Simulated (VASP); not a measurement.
## Run report: HfSiO4, geometry relaxation (part 1 of 4)

- system: HfSiO4 (I4mm, 6 atoms in the cell)
- method: Kohn-Sham DFT of a periodic cell, PBE, VASP PAW PBE potentials, recommended, no spin polarisation (VASP 6.6.1)

The structure was made by a generator; it need not be a known phase.

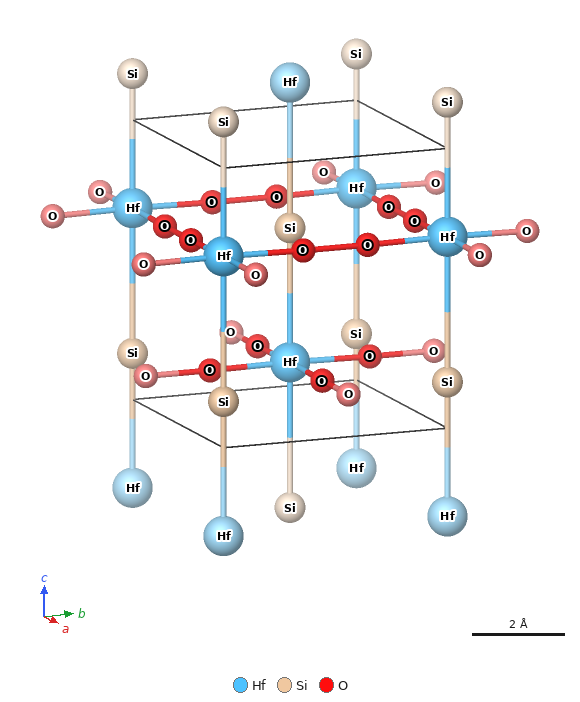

Fig. 1: The input geometry (ball-and-stick view of the cell 2 times as large as that of the calculation, set on its symmetry axes, seen slightly off an axis; neighbours outside the cell are drawn fainter).

INCAR:
```
PREC = Normal
ENCUT = 520
EDIFF = 1E-4
ISMEAR = 0
SIGMA = 0.15
LREAL = False
LASPH = True
NELM = 60
ALGO = Fast
ISIF = 3
LWAVE = False
LCHARG = False
GGA = PE
IBRION = 2
NSW = 24
EDIFFG = -0.08
```

KPOINTS:
```
Automatic mesh
0
Gamma
  4 4 4
```

POSCAR:
```
HfSiO4
1.0
   -2.6421064000      2.6421064000      3.1313747200
    2.6421064000     -2.6421064000      3.1313747200
    2.6421064000      2.6421064000     -3.1313747200
Hf Si O
1 1 4
Direct
    0.6845683700      0.6845683700      0.0000000000
    0.1649940300      0.1649940300      0.0000000000
    0.6802392700      0.3238550300      0.6436157600
    0.6802392700      0.0366235100      0.3563842400
    0.3238550300      0.6802392700      0.6436157600
    0.0366235100      0.6802392700      0.3563842400
```

Launch command:
```bash
cat potpaw_PBE.64/Hf_pv/POTCAR potpaw_PBE.64/Si/POTCAR potpaw_PBE.64/O/POTCAR > POTCAR
mpirun -np 1 vasp_std > vasp.out
```

OSZICAR:
```
N       E                     dE             d eps       ncg     rms          rms(c)
DAV:   1     0.246534369006E+03    0.24653E+03   -0.20647E+04   598   0.154E+03
DAV:   2    -0.236562213166E+02   -0.27019E+03   -0.26441E+03   795   0.351E+02
DAV:   3    -0.426126167760E+02   -0.18956E+02   -0.18567E+02   780   0.884E+01
DAV:   4    -0.429376162039E+02   -0.32500E+00   -0.32456E+00   669   0.121E+01
DAV:   5    -0.429473820388E+02   -0.97658E-02   -0.97652E-02   769   0.159E+00    0.694E+01
RMM:   6    -0.384072781535E+02    0.45401E+01   -0.24151E+01   610   0.253E+01    0.506E+01
RMM:   7    -0.377216410319E+02    0.68564E+00   -0.34814E+00   602   0.112E+01    0.253E+01
RMM:   8    -0.377266488121E+02   -0.50078E-02   -0.14182E+00   636   0.624E+00    0.292E+00
RMM:   9    -0.377019984572E+02    0.24650E-01   -0.16031E-01   653   0.233E+00    0.183E+00
RMM:  10    -0.377104625514E+02   -0.84641E-02   -0.10923E-01   612   0.163E+00    0.208E+00
RMM:  11    -0.376947960558E+02    0.15666E-01   -0.32501E-02   608   0.960E-01    0.262E-01
RMM:  12    -0.376951811849E+02   -0.38513E-03   -0.10254E-02   657   0.492E-01    0.379E-01
RMM:  13    -0.376948337013E+02    0.34748E-03   -0.12228E-03   533   0.174E-01    0.223E-01
RMM:  14    -0.376946067702E+02    0.22693E-03   -0.12488E-03   530   0.156E-01    0.395E-02
RMM:  15    -0.376946381148E+02   -0.31345E-04   -0.31108E-04   422   0.784E-02
   1 F= -.37694638E+02 E0= -.37672368E+02  d E =-.376946E+02
       N       E                     dE             d eps       ncg     rms          rms(c)
DAV:   1    -0.367806527400E+02    0.91395E+00   -0.71858E+02   598   0.200E+02    0.435E+01
RMM:   2    -0.375063493213E+02   -0.72570E+00   -0.23444E+01   607   0.367E+01    0.252E+01
RMM:   3    -0.373253061221E+02    0.18104E+00   -0.91823E+00   639   0.194E+01    0.429E+00
RMM:   4    -0.369822927969E+02    0.34301E+00   -0.10039E+00   637   0.673E+00    0.232E+00
RMM:   5    -0.368946627477E+02    0.87630E-01   -0.86799E-01   655   0.450E+00    0.155E+00
RMM:   6    -0.369083131802E+02   -0.13650E-01   -0.15753E-01   693   0.178E+00    0.112E+00
RMM:   7    -0.369058531720E+02    0.24600E-02   -0.27822E-02   658   0.810E-01    0.238E-01
RMM:   8    -0.369055540573E+02    0.29911E-03   -0.48917E-03   653   0.378E-01    0.214E-01
RMM:   9    -0.369055957270E+02   -0.41670E-04   -0.47790E-03   671   0.281E-01    0.117E-01
RMM:  10    -0.369055493068E+02    0.46420E-04   -0.51490E-04   454   0.119E-01
   2 F= -.36905549E+02 E0= -.36898964E+02  d E =0.789089E+00
       N       E                     dE             d eps       ncg     rms          rms(c)
DAV:   1    -0.389733880864E+02   -0.20678E+01   -0.24305E+02   598   0.116E+02    0.218E+01
RMM:   2    -0.385322931379E+02    0.44109E+00   -0.77184E+00   619   0.204E+01    0.110E+01
RMM:   3    -0.384811443029E+02    0.51149E-01   -0.13156E+00   639   0.775E+00    0.365E+00
RMM:   4    -0.384670259901E+02    0.14118E-01   -0.40980E-01   631   0.386E+00    0.139E+00
RMM:   5    -0.384608477272E+02    0.61783E-02   -0.44746E-02   638   0.146E+00    0.113E+00
RMM:   6    -0.384580796498E+02    0.27681E-02   -0.17720E-02   645   0.767E-01    0.403E-01
RMM:   7    -0.384584836912E+02   -0.40404E-03   -0.15156E-02   682   0.541E-01    0.371E-01
RMM:   8    -0.384580941532E+02    0.38954E-03   -0.10776E-03   540   0.203E-01    0.185E-01
RMM:   9    -0.384580632962E+02    0.30857E-04   -0.27634E-03   578   0.219E-01    0.108E-01
RMM:  10    -0.384580161638E+02    0.47132E-04   -0.22145E-04   397   0.802E-02
   3 F= -.38458016E+02 E0= -.38454738E+02  d E =-.763378E+00
       N       E                     dE             d eps       ncg     rms          rms(c)
DAV:   1    -0.384596346254E+02   -0.15713E-02   -0.38877E-01   773   0.469E+00    0.968E-01
RMM:   2    -0.384594954158E+02    0.13921E-03   -0.14169E-02   613   0.779E-01    0.585E-01
RMM:   3    -0.384593757051E+02    0.11971E-03   -0.27180E-03   633   0.354E-01    0.129E-01
RMM:   4    -0.384593269775E+02    0.48728E-04   -0.55981E-04   477   0.150E-01
   4 F= -.38459327E+02 E0= -.38456238E+02  d E =-.764689E+00
       N       E                     dE             d eps       ncg     rms          rms(c)
DAV:   1    -0.389790028290E+02   -0.51963E+00   -0.63672E+01   703   0.622E+01    0.809E+00
RMM:   2    -0.383622158613E+02    0.61679E+00   -0.42468E+00   599   0.135E+01    0.192E+00
RMM:   3    -0.383204334367E+02    0.41782E-01   -0.39380E-01   622   0.440E+00    0.125E+00
RMM:   4    -0.382980425690E+02    0.22391E-01   -0.15605E-01   612   0.238E+00    0.840E-01
RMM:   5    -0.382976942228E+02    0.34835E-03   -0.26436E-02   645   0.102E+00    0.613E-01
RMM:   6    -0.382976020324E+02    0.92190E-04   -0.71001E-03   665   0.449E-01    0.156E-01
RMM:   7    -0.382979184462E+02   -0.31641E-03   -0.28439E-03   657   0.267E-01    0.260E-01
RMM:   8    -0.382977639260E+02    0.15452E-03   -0.17231E-03   591   0.204E-01    0.552E-02
RMM:   9    -0.382977699340E+02   -0.60080E-05   -0.20878E-04   370   0.813E-02
   5 F= -.38297770E+02 E0= -.38291703E+02  d E =0.161557E+00
       N       E                     dE             d eps       ncg     rms          rms(c)
DAV:   1    -0.387754732072E+02   -0.47771E+00   -0.24430E+01   668   0.379E+01    0.471E+00
RMM:   2    -0.385476814900E+02    0.22779E+00   -0.10977E+00   605   0.726E+00    0.123E+00
RMM:   3    -0.385321583778E+02    0.15523E-01   -0.18653E-01   625   0.283E+00    0.614E-01
RMM:   4    -0.385275044678E+02    0.46539E-02   -0.46456E-02   630   0.121E+00    0.323E-01
RMM:   5    -0.385277507883E+02   -0.24632E-03   -0.12684E-02   624   0.644E-01    0.194E-01
RMM:   6    -0.385277349731E+02    0.15815E-04   -0.22723E-03   633   0.274E-01    0.154E-01
RMM:   7    -0.385277026216E+02    0.32351E-04   -0.84149E-04   537   0.162E-01
   6 F= -.38527703E+02 E0= -.38523771E+02  d E =-.683756E-01
       N       E                     dE             d eps       ncg     rms          rms(c)
DAV:   1    -0.392343471475E+02   -0.70661E+00   -0.19999E+01   598   0.353E+01    0.113E+01
RMM:   2    -0.386006182355E+02    0.63373E+00   -0.24170E+00   602   0.102E+01    0.453E+00
RMM:   3    -0.385817541044E+02    0.18864E-01   -0.36922E-01   631   0.372E+00    0.171E+00
RMM:   4    -0.385685906261E+02    0.13163E-01   -0.10014E-01   611   0.189E+00    0.106E+00
RMM:   5    -0.385675687544E+02    0.10219E-02   -0.13271E-02   647   0.711E-01    0.968E-01
RMM:   6    -0.385672614176E+02    0.30734E-03   -0.20981E-03   636   0.281E-01    0.910E-01
RMM:   7    -0.385674061752E+02   -0.14476E-03   -0.44879E-04   428   0.125E-01    0.948E-01
RMM:   8    -0.385661868376E+02    0.12193E-02   -0.23410E-02   942   0.659E-01    0.339E-01
RMM:   9    -0.385659717187E+02    0.21512E-03   -0.72826E-04   464   0.149E-01    0.318E-01
RMM:  10    -0.385656428953E+02    0.32882E-03   -0.82630E-04   511   0.132E-01    0.137E-01
RMM:  11    -0.385656163692E+02    0.26526E-04   -0.66714E-04   490   0.110E-01
   7 F= -.38565616E+02 E0= -.38561563E+02  d E =-.379137E-01
       N       E                     dE             d eps       ncg     rms          rms(c)
DAV:   1    -0.386378849383E+02   -0.72242E-01   -0.18610E+00   640   0.107E+01    0.358E+00
RMM:   2    -0.385793758478E+02    0.58509E-01   -0.20861E-01   604   0.302E+00    0.146E+00
RMM:   3    -0.385773405511E+02    0.20353E-02   -0.36904E-02   639   0.112E+00    0.512E-01
RMM:   4    -0.385763187268E+02    0.10218E-02   -0.10430E-02   612   0.599E-01    0.317E-01
RMM:   5    -0.385760828177E+02    0.23591E-03   -0.11777E-03   571   0.221E-01    0.271E-01
RMM:   6    -0.385760721043E+02    0.10713E-04   -0.22892E-04   371   0.912E-02
   8 F= -.38576072E+02 E0= -.38572077E+02  d E =-.483695E-01
       N       E                     dE             d eps       ncg     rms          rms(c)
DAV:   1    -0.385792392722E+02   -0.31565E-02   -0.96343E-02   724   0.242E+00    0.109E+00
RMM:   2    -0.385753446437E+02    0.38946E-02   -0.18921E-02   614   0.813E-01    0.398E-01
RMM:   3    -0.385754901123E+02   -0.14547E-03   -0.28360E-03   632   0.264E-01    0.119E-01
RMM:   4    -0.385753896186E+02    0.10049E-03   -0.36630E-04   420   0.110E-01    0.728E-02
RMM:   5    -0.385753818785E+02    0.77402E-05   -0.53891E-05   327   0.468E-02
   9 F= -.38575382E+02 E0= -.38571386E+02  d E =-.476793E-01
       N       E                     dE             d eps       ncg     rms          rms(c)
DAV:   1    -0.385764461234E+02   -0.10565E-02   -0.21158E-02   738   0.114E+00    0.375E-01
RMM:   2    -0.385757811171E+02    0.66501E-03   -0.24793E-03   600   0.323E-01    0.152E-01
RMM:   3    -0.385757594945E+02    0.21623E-04   -0.40823E-04   377   0.117E-01
  10 F= -.38575759E+02 E0= -.38571773E+02  d E =-.480569E-01
       N       E                     dE             d eps       ncg     rms          rms(c)
DAV:   1    -0.385761683607E+02   -0.38724E-03   -0.82708E-03   626   0.705E-01    0.255E-01
RMM:   2    -0.385758704929E+02    0.29787E-03   -0.11622E-03   538   0.217E-01    0.104E-01
RMM:   3    -0.385758684268E+02    0.20661E-05   -0.17775E-04   336   0.771E-02
  11 F= -.38575868E+02 E0= -.38571874E+02  d E =-.481658E-01
       N       E                     dE             d eps       ncg     rms          rms(c)
DAV:   1    -0.387181842339E+02   -0.14231E+00   -0.48638E+00   598   0.167E+01    0.234E+00
RMM:   2    -0.386256924812E+02    0.92492E-01   -0.19002E-01   606   0.297E+00    0.104E+00
RMM:   3    -0.386097014953E+02    0.15991E-01   -0.49169E-02   613   0.144E+00    0.448E-01
RMM:   4    -0.386063116339E+02    0.33899E-02   -0.11880E-02   620   0.712E-01    0.201E-01
RMM:   5    -0.386062942611E+02    0.17373E-04   -0.22540E-03   637   0.269E-01    0.191E-01
RMM:   6    -0.386063183864E+02   -0.24125E-04   -0.42432E-04   423   0.105E-01
  12 F= -.38606318E+02 E0= -.38601064E+02  d E =-.304500E-01
       N       E                     dE             d eps       ncg     rms          rms(c)
DAV:   1    -0.389600999823E+02   -0.35381E+00   -0.15016E+01   598   0.296E+01    0.427E+00
RMM:   2    -0.386757536060E+02    0.28435E+00   -0.62316E-01   607   0.534E+00    0.186E+00
RMM:   3    -0.386302078367E+02    0.45546E-01   -0.13686E-01   624   0.240E+00    0.820E-01
RMM:   4    -0.386188349723E+02    0.11373E-01   -0.36993E-02   626   0.124E+00    0.357E-01
RMM:   5    -0.386184681199E+02    0.36685E-03   -0.66891E-03   641   0.492E-01    0.310E-01
RMM:   6    -0.386186796216E+02   -0.21150E-03   -0.28294E-03   645   0.242E-01    0.180E-01
RMM:   7    -0.386185442696E+02    0.13535E-03   -0.46720E-04   449   0.128E-01    0.103E-01
RMM:   8    -0.386185541240E+02   -0.98544E-05   -0.51021E-04   438   0.989E-02
  13 F= -.38618554E+02 E0= -.38611458E+02  d E =-.426857E-01
       N       E                     dE             d eps       ncg     rms          rms(c)
DAV:   1    -0.386501632534E+02   -0.31619E-01   -0.12437E+00   682   0.845E+00    0.127E+00
RMM:   2    -0.386258683855E+02    0.24295E-01   -0.49421E-02   606   0.150E+00    0.543E-01
RMM:   3    -0.386218906294E+02    0.39778E-02   -0.13382E-02   612   0.727E-01    0.228E-01
RMM:   4    -0.386210522345E+02    0.83839E-03   -0.32154E-03   620   0.374E-01    0.107E-01
RMM:   5    -0.386209960909E+02    0.56144E-04   -0.69393E-04   475   0.153E-01
  14 F= -.38620996E+02 E0= -.38614269E+02  d E =-.451277E-01
       N       E                     dE             d eps       ncg     rms          rms(c)
DAV:   1    -0.386169014051E+02    0.41508E-02   -0.27057E+00   640   0.125E+01    0.983E-01
RMM:   2    -0.386189564233E+02   -0.20550E-02   -0.77707E-02   613   0.203E+00    0.680E-01
RMM:   3    -0.386191187539E+02   -0.16233E-03   -0.10565E-02   641   0.733E-01    0.378E-01
RMM:   4    -0.386191685143E+02   -0.49760E-04   -0.24926E-03   649   0.287E-01    0.157E-01
RMM:   5    -0.386191910229E+02   -0.22509E-04   -0.51925E-04   472   0.142E-01
  15 F= -.38619191E+02 E0= -.38612138E+02  d E =0.180507E-02
       N       E                     dE             d eps       ncg     rms          rms(c)
DAV:   1    -0.386235739427E+02   -0.44054E-02   -0.80135E-01   619   0.681E+00    0.544E-01
RMM:   2    -0.386240766312E+02   -0.50269E-03   -0.22338E-02   614   0.109E+00    0.376E-01
RMM:   3    -0.386241101028E+02   -0.33472E-04   -0.30804E-03   631   0.397E-01    0.213E-01
RMM:   4    -0.386241127271E+02   -0.26243E-05   -0.68850E-04   476   0.153E-01
  16 F= -.38624113E+02 E0= -.38617208E+02  d E =-.311664E-02
       N       E                     dE             d eps       ncg     rms          rms(c)
DAV:   1    -0.386256757860E+02   -0.15657E-02   -0.81562E-01   598   0.551E+00    0.685E-01
RMM:   2    -0.386275816909E+02   -0.19059E-02   -0.22989E-02   612   0.913E-01    0.302E-01
RMM:   3    -0.386280272572E+02   -0.44557E-03   -0.49488E-03   582   0.376E-01    0.133E-01
RMM:   4    -0.386280877364E+02   -0.60479E-04   -0.66257E-04   464   0.140E-01
  17 F= -.38628088E+02 E0= -.38621265E+02  d E =-.397501E-02
```

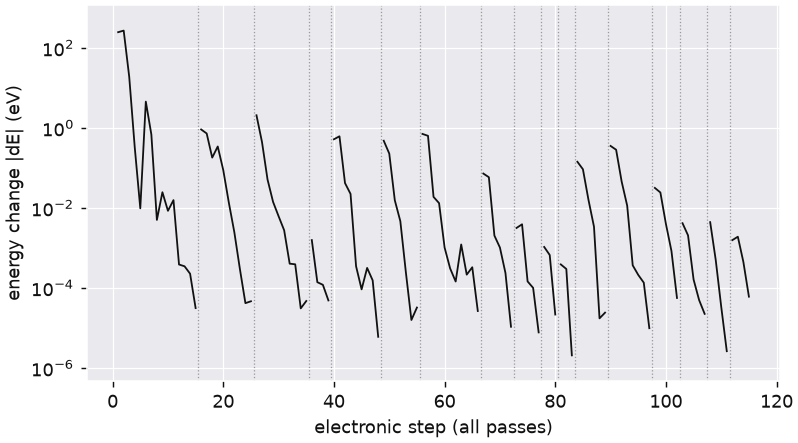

Fig. 2: Convergence of the self-consistent field: energy change |dE| against the electronic step. Each stretch between dotted lines is the SCF of one geometry step of a relaxation. The 17 ionic steps take 3 to 15 electronic steps each. The density is held fixed in the first few steps, and dE rises again when its update begins.

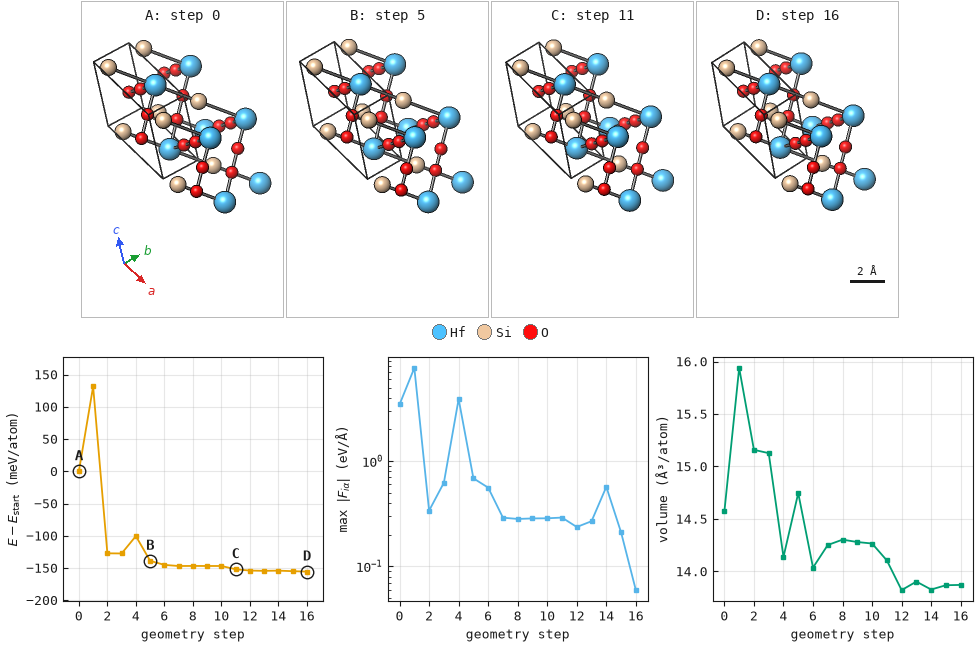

Fig. 3: Frames of the relaxation (ball-and-stick view of the cell of the calculation, repeated 2 × 2 × 1, seen slightly off an axis) above the curves, on which the letters mark them (steps are counted from 0).

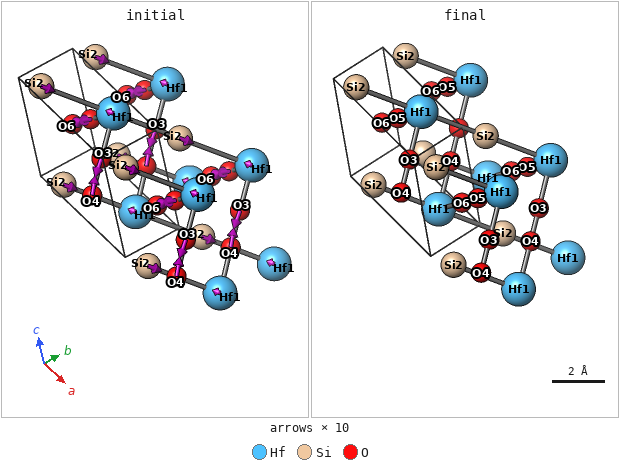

Fig. 4: Before (left) and after (right) the relaxation, at one scale (ball-and-stick view of the cell of the calculation, repeated 2 × 2 × 1, seen slightly off an axis). The pink arrows give the displacements (without the part carried along by the change of the cell), magnified 10 times. The largest moves relative to the cell, 0.083 Å, are those of O3, O4, O5 and O6. Largest moves by element: O 0.083 Å, Si 0.067 Å, Hf 0.037 Å. Cell: a = b = c 4.875 → 4.773 Å (−2.1 %), α 114.4° → 112.1°, β 114.4° → 112.1°, γ 100.1° → 104.4°. Volume −4.8 %. Distances before and after: Hf1–Si2 3.254 → 2.936 Å, O3–O4 1.518 → 1.366 Å, Hf1–O3 1.883 → 1.984 Å. The space group stays I4mm (No. 107). Over 16 geometry steps the energy falls by 156 meV per atom. Largest force component: 3.5 eV/Å at the start, 0.059 eV/Å at the end. (Atoms are counted from 1 in the order of the input.)

Parts of OUTCAR:
```
PREC = Normal
   ENCUT = 520
   EDIFF = 1E-4
   ISMEAR = 0
   LREAL = False
   LASPH = True
   NELM = 60
   ISIF = 3
   GGA = PE
   IBRION = 2
   NSW = 24
   EDIFFG = -0.08

 ion  position               nearest neighbor table
   1  0.685  0.685  0.000-   4 1.88   6 1.88   5 1.88   3 1.88   2 3.01   2 3.25
   2  0.165  0.165  0.000-   1 3.01   1 3.25
   3  0.680  0.324  0.644-   4 1.52   1 1.88
   4  0.680  0.037  0.356-   3 1.52   1 1.88
   5  0.324  0.680  0.644-   6 1.52   1 1.88
   6  0.037  0.680  0.356-   5 1.52   1 1.88

  LATTYP: Found a body centered tetragonal cell.
 ALAT       =     5.2842128000
 C/A-ratio  =     1.1851811570

  Lattice vectors:

 A1 = (  -2.6421064000,   2.6421064000,   3.1313747200)
 A2 = (   2.6421064000,  -2.6421064000,   3.1313747200)
 A3 = (   2.6421064000,   2.6421064000,  -3.1313747200)

Analysis of symmetry for initial positions (statically):
=====================================================================
 Subroutine PRICEL returns:
 Original cell was already a primitive cell.

 Routine SETGRP: Setting up the symmetry group for a
 body centered tetragonal supercell.

 Subroutine GETGRP returns: Found  8 space group operations
 (whereof  8 operations were pure point group operations)
 out of a pool of 16 trial point group operations.

The static configuration has the point symmetry C_4v.

Analysis of symmetry for dynamics (positions and initial velocities):
=====================================================================
 Subroutine PRICEL returns:
 Original cell was already a primitive cell.

 Routine SETGRP: Setting up the symmetry group for a
 body centered tetragonal supercell.

 Subroutine GETGRP returns: Found  8 space group operations
 (whereof  8 operations were pure point group operations)
 out of a pool of 16 trial point group operations.

The dynamic configuration has the point symmetry C_4v.

 Subroutine INISYM returns: Found  8 space group operations
 (whereof  8 operations are pure point group operations),
 and found     1 'primitive' translations

----------------------------------------------------------------------------------------

                                     Primitive cell

  volume of cell :      87.4371

  direct lattice vectors                    reciprocal lattice vectors
    -2.642106400  2.642106400  3.131374720     0.000000000  0.189242946  0.159674279
     2.642106400 -2.642106400  3.131374720     0.189242946  0.000000000  0.159674279
     2.642106400  2.642106400 -3.131374720     0.189242946  0.189242946  0.000000000

  length of vectors
     4.875136931  4.875136931  4.875136931     0.247606074  0.247606074  0.267629941
```

Run time: the PBE cell relaxation behind this (6 atoms in its input) took 1.7 min of wall time on one MPI rank of Intel Xeon Platinum 8488C (Sapphire Rapids). The host was shared with other jobs, which can slow a run.
